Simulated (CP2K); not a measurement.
**AlAs: single-point calculation**

AlAs (F-43m, 2 atoms in the cell), computed with with the settings of its input (CP2K 2026.2).

The structure was built on a prototype by a generator. The geometry comes from this level: r2SCAN. It belongs to a series of runs on one base structure; here: ALPHA = 0.05.

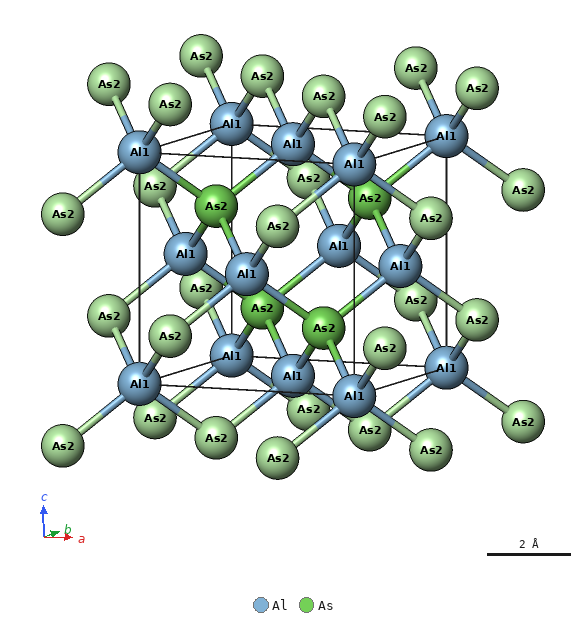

**Figure 1.** The input geometry (ball-and-stick view of the cell 4 times as large as that of the calculation, set on its symmetry axes, seen slightly off an axis; neighbours outside the cell are drawn fainter; atoms are numbered from 1 in the order of the input). Near neighbours in the crystal (not all of them lie inside the picture): Al has 4 As at 2.46 Å; As has 4 Al at 2.46 Å.

## Results in brief

```json
{"quantity": "outcome", "value": "converged"}
{"quantity": "space group (tolerance 0.01 Å)", "value": "F-43m (216)"}
{"quantity": "electrons treated", "value": "8"}
{"quantity": "free energy", "value": "−229.0572 eV"}
{"quantity": "band gap", "value": "1.62 eV"}
{"quantity": "pressure", "value": "2.57 GPa"}
{"quantity": "largest force (length of the vector)", "value": "under 0.001 eV/Å"}
{"quantity": "hardware", "value": "2 threads of Arm Neoverse V1, 112 GiB of memory available, shared host"}
{"quantity": "wall time", "value": "5.7 s (CPU time 9.7 s)"}
{"quantity": "peak memory", "value": "0.2 GiB"}
```

## Remarks

Settings noted for this run: ALPHA = 0.05.

## The input
```
&GLOBAL
 PROJECT run
 RUN_TYPE ENERGY_FORCE
 PRINT_LEVEL LOW
&END GLOBAL
&FORCE_EVAL
 METHOD QS
 STRESS_TENSOR ANALYTICAL
 &DFT
  BASIS_SET_FILE_NAME BASIS_MOLOPT
  POTENTIAL_FILE_NAME GTH_POTENTIALS
  &QS
   EXTRAPOLATION USE_GUESS
  &END QS
  &MGRID
   CUTOFF 350
   REL_CUTOFF 50
  &END MGRID
  &XC
   &XC_FUNCTIONAL PBE
   &END XC_FUNCTIONAL
  &END XC
  &KPOINTS
   SCHEME MONKHORST-PACK 5 5 5
   SYMMETRY F
   FULL_GRID F
  &END KPOINTS
  &SCF
   ADDED_MOS 8
   EPS_SCF 1e-6
   MAX_SCF 80
   &DIAGONALIZATION
   &END DIAGONALIZATION
   &MIXING
    METHOD BROYDEN_MIXING
    ALPHA 0.05
   &END MIXING
   &SMEAR
    METHOD FERMI_DIRAC
    ELECTRONIC_TEMPERATURE [K] 232
   &END SMEAR
   &PRINT
    &ITERATION_INFO
    &END ITERATION_INFO
   &END PRINT
  &END SCF
  &PRINT
   &BAND_STRUCTURE
    FILE_NAME bands.bs
    ADDED_MOS 6
    &KPOINT_SET
     UNITS B_VECTOR
     SPECIAL_POINT 0.00000000 0.00000000 0.00000000
     NPOINTS 0
    &END KPOINT_SET
    &KPOINT_SET
     UNITS B_VECTOR
     SPECIAL_POINT -0.50000000 -0.50000000 0.00000000
     NPOINTS 0
    &END KPOINT_SET
    &KPOINT_SET
     UNITS B_VECTOR
     SPECIAL_POINT -0.37500000 -0.37500000 0.25000000
     NPOINTS 0
    &END KPOINT_SET
    &KPOINT_SET
     UNITS B_VECTOR
     SPECIAL_POINT -0.37500000 0.00000000 0.37500000
     NPOINTS 0
    &END KPOINT_SET
    &KPOINT_SET
     UNITS B_VECTOR
     SPECIAL_POINT 0.00000000 0.00000000 0.50000000
     NPOINTS 0
    &END KPOINT_SET
    &KPOINT_SET
     UNITS B_VECTOR
     SPECIAL_POINT -0.50000000 -0.25000000 0.25000000
     NPOINTS 0
    &END KPOINT_SET
    &KPOINT_SET
     UNITS B_VECTOR
     SPECIAL_POINT 0.00000000 0.50000000 0.50000000
     NPOINTS 0
    &END KPOINT_SET
   &END BAND_STRUCTURE
  &END PRINT
 &END DFT
 &SUBSYS
  &CELL
   A 4.01484573 0.00000000 0.00000000
   B 2.00742286 3.47695839 0.00000000
   C 2.00742286 1.15898613 3.27810781
  &END CELL
  &COORD
   SCALED
   Al -0.00000000 0.00000000 0.00000000
   As 0.25000000 0.25000000 0.25000000
  &END COORD
  &KIND Al
   BASIS_SET DZVP-MOLOPT-SR-GTH
   POTENTIAL GTH-PBE
  &END KIND
  &KIND As
   BASIS_SET DZVP-MOLOPT-SR-GTH
   POTENTIAL GTH-PBE
  &END KIND
 &END SUBSYS
 &PRINT
  &STRESS_TENSOR
  &END STRESS_TENSOR
  &FORCES
  &END FORCES
 &END PRINT
&END FORCE_EVAL
```

Launch command:
```bash
cp2k.psmp -i run.inp
```

## The program's output
```
CP2K| version string:                                       CP2K version 2026.2
 CP2K|            -lib tblite libvori libbqb
 CP2K| Input file name                                                   run.inp

 GLOBAL| Force Environment number                                              1
 GLOBAL| Cholesky decomposition library                                ScaLAPACK
 GLOBAL| Direct generalized diagonalization requested                          F
 GLOBAL| Matrix multiplication library                                 ScaLAPACK

 GENERATE|  Preliminary Number of Bonds generated:                             0
 GENERATE|  Achieved consistency in connectivity generation.

 *******************************************************************************
 *******************************************************************************
 **                                                                           **
 **     #####                         ##              ##                      **
 **    ##   ##            ##          ##              ##                      **
 **   ##     ##                       ##            ######                    **
 **   ##     ##  ##   ##  ##   #####  ##  ##   ####   ##    #####    #####    **
 **   ##     ##  ##   ##  ##  ##      ## ##   ##      ##   ##   ##  ##   ##   **
 **   ##  ## ##  ##   ##  ##  ##      ####     ###    ##   ######   ######    **
 **    ##  ###   ##   ##  ##  ##      ## ##      ##   ##   ##       ##        **
 **     #######   #####   ##   #####  ##  ##  ####    ##    #####   ##        **
 **           ##                                                    ##        **
 **                                                                           **
 **                                                ... make the atoms dance   **
 **                                                                           **
 **                      J. Chem. Phys. 152, 194103 (2020)                    **
 **                                                                           **
 *******************************************************************************

 TOTAL NUMBERS AND MAXIMUM NUMBERS

  Total number of            - Atomic kinds:                                   2
                             - Atoms:                                          2
                             - Shell sets:                                     2
                             - Shells:                                        10
                             - Primitive Cartesian functions:                  8
                             - Cartesian basis functions:                     28
                             - Spherical basis functions:                     26

  Maximum angular momentum of- Orbital basis functions:                        2
                             - Local part of the GTH pseudopotential:          0
                             - Non-local part of the GTH pseudopotential:      4

 SCF PARAMETERS         Density guess:                                    ATOMIC
                        --------------------------------------------------------
                        max_scf:                                              80
                        max_scf_history:                                       0
                        max_diis:                                              4
                        --------------------------------------------------------
                        eps_scf:                                        1.00E-06
                        eps_scf_history:                                0.00E+00
                        eps_diis:                                       1.00E-01
                        eps_eigval:                                     1.00E-05
                        --------------------------------------------------------
                        level_shift [a.u.]:                             0.000000
                        added MOs                                         8    0
                        --------------------------------------------------------
                        Mixing method:                            BROYDEN_MIXING
                                                charge density mixing in g-space
                        --------------------------------------------------------
                        Smear method:                                FERMI_DIRAC
                        Electronic temperature [K]:                        232.0
                        Electronic temperature [a.u.]:                  7.35E-04
                        Accuracy threshold:                             1.00E-10
                        --------------------------------------------------------
                        No outer SCF

 Extrapolation method: initial_guess

 Number of electrons:                                                          8
 Number of occupied orbitals:                                                  4
 Number of molecular orbitals:                                                12

 Number of orbital functions:                                                 26
 Number of independent orbital functions:                                     26

 SCF WAVEFUNCTION OPTIMIZATION

  ------------------------------------------------------------------------------
     1 NoMix/Diag. 0.50E-01    0.3     1.17120334        -8.5015743531 -8.50E+00
     2 Broy./Diag. 0.50E-01    0.4     0.00807823        -8.2982686651  2.03E-01
     3 Broy./Diag. 0.50E-01    0.4     0.10245102        -8.3528825739 -5.46E-02
     4 Broy./Diag. 0.50E-01    0.4     0.00277793        -8.4667759375 -1.14E-01
     5 Broy./Diag. 0.50E-01    0.5     0.02144734        -8.4260533594  4.07E-02
     6 Broy./Diag. 0.50E-01    0.4     0.00005031        -8.4189991422  7.05E-03
     7 Broy./Diag. 0.50E-01    0.4     0.00043255        -8.4174913569  1.51E-03
     8 Broy./Diag. 0.50E-01    0.4     0.00003676        -8.4168962984  5.95E-04
     9 Broy./Diag. 0.50E-01    0.4     0.00011542        -8.4175578019 -6.62E-04
    10 Broy./Diag. 0.50E-01    0.4     0.00001076        -8.4176835364 -1.26E-04
    11 Broy./Diag. 0.50E-01    0.4     0.00000060        -8.4176906403 -7.10E-06

  *** SCF run converged in    11 steps ***

  Electronic density on regular grids:         -8.0000000000       -0.0000000000
  Core density on regular grids:                7.9999999980       -0.0000000020
  Total charge density on r-space grids:       -0.0000000020
  Total charge density g-space grids:          -0.0000000020

  Overlap energy of the core charge distribution:               0.00000000018301
  Self energy of the core charge distribution:                -19.20414543999093
  Core Hamiltonian energy:                                      4.26424712897832
  Hartree energy:                                               8.92726376257637
  Exchange-correlation energy:                                 -2.40505609206084
  Electronic entropic energy:                                  -0.00000000000000
  Fermi energy:                                                 0.15924190983570

  Total energy:                                                -8.41769064031407
  Total energy (extrapolated to T->0):                         -8.41769064031407

 KPOINTS| Band Structure Calculation
 KPOINTS| Number of k-point sets                                               7
 KPOINTS| Number of added MOs/bands                                            6
 KPOINTS| Number of k-points in set    1                                       1
 KPOINTS| In units of b-vector [2pi/Bohr]
 KPOINTS| Special point     1 not specifi     0.000000     0.000000     0.000000
 KPOINTS| Time for k-point line                                            0.002
 KPOINTS| Number of k-points in set    2                                       1
 KPOINTS| In units of b-vector [2pi/Bohr]
 KPOINTS| Special point     1 not specifi    -0.500000    -0.500000     0.000000
 KPOINTS| Time for k-point line                                            0.002
 KPOINTS| Number of k-points in set    3                                       1
 KPOINTS| In units of b-vector [2pi/Bohr]
 KPOINTS| Special point     1 not specifi    -0.375000    -0.375000     0.250000
 KPOINTS| Time for k-point line                                            0.002
 KPOINTS| Number of k-points in set    4                                       1
 KPOINTS| In units of b-vector [2pi/Bohr]
 KPOINTS| Special point     1 not specifi    -0.375000     0.000000     0.375000
 KPOINTS| Time for k-point line                                            0.002
 KPOINTS| Number of k-points in set    5                                       1
 KPOINTS| In units of b-vector [2pi/Bohr]
 KPOINTS| Special point     1 not specifi     0.000000     0.000000     0.500000
 KPOINTS| Time for k-point line                                            0.002
 KPOINTS| Number of k-points in set    6                                       1
 KPOINTS| In units of b-vector [2pi/Bohr]
 KPOINTS| Special point     1 not specifi    -0.500000    -0.250000     0.250000
 KPOINTS| Time for k-point line                                            0.002
 KPOINTS| Number of k-points in set    7                                       1
 KPOINTS| In units of b-vector [2pi/Bohr]
 KPOINTS| Special point     1 not specifi     0.000000     0.500000     0.500000
 KPOINTS| Time for k-point line                                            0.002

 ENERGY| Total FORCE_EVAL ( QS ) energy [hartree]             -8.417696181978593

 FORCES| Atomic forces [hartree/bohr]
 FORCES|   Atom     x               y               z               |f|
 FORCES|      1  4.83186416E-10  4.55533805E-09 -1.79417154E-10   4.58440448E-09
 FORCES|      2  2.14822353E-09 -3.03592691E-09  1.25326792E-09   3.92458877E-09
 FORCES| Sum     2.63140995E-09  1.51941115E-09  1.07385077E-09
 FORCES| Total atomic force                                       3.22274479E-09

 STRESS| Analytical stress tensor [bar]
 STRESS|                        x                   y                   z
 STRESS|      x        2.57019461756E+04  -2.47622828375E-02  -1.75095725174E-02
 STRESS|      y       -2.47622828375E-02   2.57019818631E+04   5.39612239097E-03
 STRESS|      z       -1.75095725174E-02   5.39612239097E-03   2.57019466108E+04
 STRESS| 1/3 Trace                                             2.57019582165E+04
 STRESS| Determinant                                           1.69784734429E+13

 STRESS| Eigenvectors and eigenvalues of the analytical stress tensor [bar]
 STRESS|                        1                   2                   3
 STRESS| Eigenvalues   2.57019246958E+04   2.57019520517E+04   2.57019979020E+04
 STRESS|      x           0.781696705812     -0.390556308542     -0.486226315599
 STRESS|      y           0.286296297666     -0.467911346897      0.836118054696
 STRESS|      z           0.554061991175      0.792795523009      0.253949933315
```
